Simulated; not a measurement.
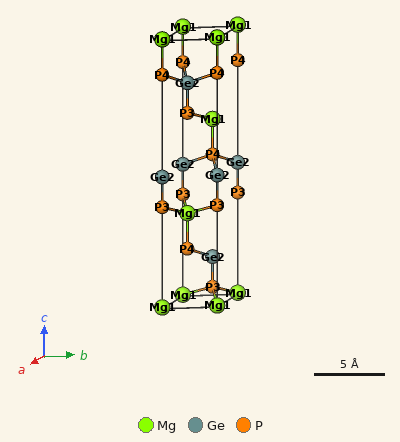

Fig. 1: The structure as given in the input (ball-and-stick view of the cell 3 times as large as that of the calculation, set on its symmetry axes, seen slightly off an axis; atoms are numbered from 1 in the order of the input). Near neighbours in the crystal (not all of them lie inside the picture): Mg has 4 P at 2.43 to 2.62 Å; Ge has 4 P at 2.23 to 2.48 Å; P has 1 Ge at 2.23 Å and 3 Mg at 2.43 Å; P has 3 Ge at 2.48 Å and 1 Mg at 2.62 Å.

## MgGeP₂: one change and its effect

System: MgGeP₂ (R3m, 4 atoms in the cell).
Method of run A: DFT, PBE, plane waves, PAW, no spin polarisation.

The structure was built on a prototype by a generator; it need not be a known phase. The geometry comes from this level: r2SCAN. Text and figures count atoms from 1; the logs count them from 0 in places.

Input, run A:
```yaml
crystal:
  lattice:
    - [1.9859915624, 1.1466127631, 6.6082300528]
    - [-1.9859915624, 1.1466127631, 6.6082300528]
    - [0.0, -2.2932255263, 6.6082300528]
  atoms:
    - { symbol: Mg, position: [1.0054678395, 0.0054678395, 0.0054678395] }
    - { symbol: Ge, position: [0.4918225954, 0.4918225954, 0.4918225954] }
    - { symbol: P, position: [0.379515156, 0.379515156, 0.379515156] }
    - { symbol: P, position: [0.8731944091, 0.8731944091, 0.8731944091] }
kpoints:
  mp_grid: { grid: [6, 6, 6] }
hamiltonian:
  xc: pbe
scf:
  occupations: { method: fermi_dirac, width: 0.02 }
  n_extra_bands: 5
output:
  forces: true
  stress: true
  eigenvalues: true
```

Command:
```bash
dft run input.yaml --threads 4 --pin off --max-ram 3686MiB --backend cpu --events-out ev --progress --plain --runs-dir out
```

Hardware: 4 threads of Arm Neoverse N1, 98 GiB of memory available, shared host.

Output, shortened to warnings, some set-up lines, iterations and results (run A):
```
Basis set: ecut = 420 eV, 1775 PW (Γ), FFT grids on a1−a3, a2−a3, a3, exchange–correlation on 54×54×96 points (8 copies of the dense FFT grid, shifted against one another)
Symmetry: 6 space group operations
k-points: 32 of 216 (time reversal used)
Initial density: superposition of atomic densities (neutral atoms: chi_scale 0, normalization atom), corrected by the library's trained network
[...]
SCF iter   1: F=—  HF=-7730.915647 eV  |F-HF|=—  |Δ(HF+E_count)|=         —  Δρ=2.65e-3  dr2=2.76e-2  ethr=1.77e-3  ⟨swp⟩=6.8  Hψ=3795  notcnv=0
SCF iter   2: F=—  HF=-7730.913928 eV  |F-HF|=—  |Δ(HF+E_count)|=   1.72e-3  Δρ=2.41e-3  dr2=2.68e-2  ethr=8.13e-5  ⟨swp⟩=3.7  Hψ=1532  notcnv=0  defer=24
SCF iter   3: F=—  HF=-7730.907723 eV  |F-HF|=—  |Δ(HF+E_count)|=   6.21e-3  Δρ=4.15e-4  dr2=1.00e-4  ethr=7.89e-5  ⟨swp⟩=3.1  Hψ=1054  notcnv=0  defer=24
SCF iter   4: F=—  HF=-7730.907721 eV  |F-HF|=—  |Δ(HF+E_count)|=   2.03e-6  Δρ=1.20e-4  dr2=9.80e-6  ethr=2.95e-7  ⟨swp⟩=2.4  Hψ=1216  notcnv=0  defer=24
SCF iter   5: F=—  HF=-7730.907718 eV  |F-HF|=—  |Δ(HF+E_count)|=   2.96e-6  Δρ=4.37e-5  dr2=2.50e-6  ethr=2.88e-8  ⟨swp⟩=2.2  Hψ=1026  notcnv=0  defer=24
SCF iter   6: F=—  HF=-7730.907718 eV  |F-HF|=—  |Δ(HF+E_count)|=   1.03e-7  Δρ=1.14e-5  dr2=1.12e-7  ethr=7.35e-9  ⟨swp⟩=2.0  Hψ=925  notcnv=0  defer=24
SCF iter   7: F=-7730.907718 eV  HF=-7730.907718 eV  |F-HF|=5.71e-9  |Δ(HF+E_count)|=   4.00e-8  Δρ=2.85e-6  dr2=5.75e-9  ethr=2.94e-10  ⟨swp⟩=9.8  Hψ=3476  notcnv=0
SCF 1 converged in 7 iterations: F = -7730.907718 eV  dr2 = 5.75e-9
SCF converged after 7 iterations
Free energy (F): -7730.907718 eV
Harris-Foulkes:  -7730.907718 eV  (|F-HF|=5.71e-9)
Internal energy: -7730.906660 eV  (E = F + TS)
E sigma→0 (E₀):  -7730.907189 eV
Entropy (-TS):   -0.001058 eV (-0.264 meV/atom)
Fermi energy:    5.843521 eV
--- Per-component energies (eV) ---
  E_band       = -532.571274
  E_kinetic    = 326.168776
  E_local      = -4631.335987  (includes V_loc(G=0)·N_el)
  E_nonlocal   = 582.616005
  E_hartree    = 1883.946661
  E_xc         = -226.799486
  E_vxc        = -222.473819  (∫ρ·V_xc dr)
  E_paw        = -3450.947074  (= ΣΔE_a)
  E_vpaw       = -355.439216  (= ΣTr[D̂ρ^β])
  E_aug_tail   = 0.000323  (compensation charges beyond the density's cutoff)
  E_ewald      = -2214.555878
  E_smearing   = -0.001058  (= −TS)
  E_closure    = -0.000000  (closes the sum)
  Σ components = -7730.907718   (vs F -7730.907718, Δ=0.00e0)
--- Forces (eV/Å), atoms counted from 1 ---
  atom   1  Mg    -0.00000000     0.00000000    -0.03861966
  atom   2  Ge    -0.00000000    -0.00000000     0.16715972
  atom   3  P      0.00000000     0.00000000    -0.22686017
  atom   4  P      0.00000000    -0.00000000     0.09835503
  max |Σ_I F_I| component: 3.49e-5 eV/Å
--- Stress (GPa, compression-positive) ---
        1.524703       0.000000      -0.000000
        0.000000       1.524703      -0.000000
       -0.000000      -0.000000       1.936100
  P = ⅓ Tr σ = 1.6618 GPa (16.618 kbar)
```

Run B used a changed input.

The two runs side by side:

```csv
quantity,run A,run B
outcome,converged,converged
free energy per atom (eV),−1932.7269,−1932.7405
"energy per atom, smearing taken to zero (eV)",−1932.7268,−1932.7264
gap on the mesh (eV),0.00,0.00
pressure (GPa),1.66,1.78
largest force (eV/Å),0.227,0.387
SCF iterations,7,6
irreducible k-points,32,32
plane waves at Γ,1775,1775
wall time (shared host),3.2 s,3 s
```

What was changed in the input?

The change (lines with − go, lines with + come):
```diff
-  occupations: { method: fermi_dirac, width: 0.02 }
+  occupations: { method: fermi_dirac, width: 0.2 }
```

The energy of run B (smearing taken to zero) is 0.41 meV per atom higher, which measures how much it depends on this numerical setting. The largest force goes from 0.227 to 0.387 eV/Å. The free energy holds the term −TS of the smearing, so it falls as the width grows. The SCF takes 6 iterations against 7.

Output, shortened to warnings, some set-up lines, iterations and results (run B):
```
Basis set: ecut = 420 eV, 1775 PW (Γ), FFT grids on a1−a3, a2−a3, a3, exchange–correlation on 54×54×96 points (8 copies of the dense FFT grid, shifted against one another)
Symmetry: 6 space group operations
k-points: 32 of 216 (time reversal used)
Initial density: superposition of atomic densities (neutral atoms: chi_scale 0, normalization atom), corrected by the library's trained network
[...]
SCF iter   1: F=—  HF=-7730.965147 eV  |F-HF|=—  |Δ(HF+E_count)|=         —  Δρ=1.71e-3  dr2=8.17e-3  ethr=1.77e-3  ⟨swp⟩=5.8  Hψ=3475  notcnv=0
SCF iter   2: F=—  HF=-7730.966271 eV  |F-HF|=—  |Δ(HF+E_count)|=   1.12e-3  Δρ=1.99e-3  dr2=1.78e-2  ethr=2.40e-5  ⟨swp⟩=3.0  Hψ=1544  notcnv=0
SCF iter   3: F=—  HF=-7730.962216 eV  |F-HF|=—  |Δ(HF+E_count)|=   4.05e-3  Δρ=3.46e-4  dr2=3.73e-4  ethr=2.40e-5  ⟨swp⟩=2.0  Hψ=921  notcnv=0
SCF iter   4: F=—  HF=-7730.962152 eV  |F-HF|=—  |Δ(HF+E_count)|=   6.41e-5  Δρ=6.32e-5  dr2=5.22e-6  ethr=1.10e-6  ⟨swp⟩=2.5  Hψ=1081  notcnv=0
SCF iter   5: F=—  HF=-7730.962148 eV  |F-HF|=—  |Δ(HF+E_count)|=   3.94e-6  Δρ=1.94e-5  dr2=2.53e-7  ethr=1.54e-8  ⟨swp⟩=2.1  Hψ=1215  notcnv=0
SCF iter   6: F=-7730.962149 eV  HF=-7730.962149 eV  |F-HF|=3.82e-8  |Δ(HF+E_count)|=   2.49e-7  Δρ=5.59e-6  dr2=3.30e-8  ethr=2.94e-10  ⟨swp⟩=8.5  Hψ=3715  notcnv=0
SCF 1 converged in 6 iterations: F = -7730.962149 eV  dr2 = 3.30e-8
SCF converged after 6 iterations
Free energy (F): -7730.962149 eV
Harris-Foulkes:  -7730.962149 eV  (|F-HF|=3.82e-8)
Internal energy: -7730.848942 eV  (E = F + TS)
E sigma→0 (E₀):  -7730.905545 eV
Entropy (-TS):   -0.113206 eV (-28.302 meV/atom)
Fermi energy:    5.933128 eV
--- Per-component energies (eV) ---
  E_band       = -532.458024
  E_kinetic    = 326.144194
  E_local      = -4631.300211  (includes V_loc(G=0)·N_el)
  E_nonlocal   = 582.551196
  E_hartree    = 1883.931967
  E_xc         = -226.771053
  E_vxc        = -222.435026  (∫ρ·V_xc dr)
  E_paw        = -3450.849480  (= ΣΔE_a)
  E_vpaw       = -355.275976  (= ΣTr[D̂ρ^β])
  E_aug_tail   = 0.000323  (compensation charges beyond the density's cutoff)
  E_ewald      = -2214.555878
  E_smearing   = -0.113206  (= −TS)
  E_closure    = -0.000000  (closes the sum)
  Σ components = -7730.962149   (vs F -7730.962149, Δ=0.00e0)
--- Forces (eV/Å), atoms counted from 1 ---
  atom   1  Mg     0.00000000     0.00000000    -0.14381702
  atom   2  Ge    -0.00000000    -0.00000000     0.38742294
  atom   3  P      0.00000000     0.00000000    -0.27099641
  atom   4  P     -0.00000000    -0.00000000     0.02744559
  max |Σ_I F_I| component: 5.51e-5 eV/Å
--- Stress (GPa, compression-positive) ---
        1.487226       0.000000      -0.000000
        0.000000       1.487226      -0.000000
       -0.000000      -0.000000       2.369164
  P = ⅓ Tr σ = 1.7812 GPa (17.812 kbar)
```
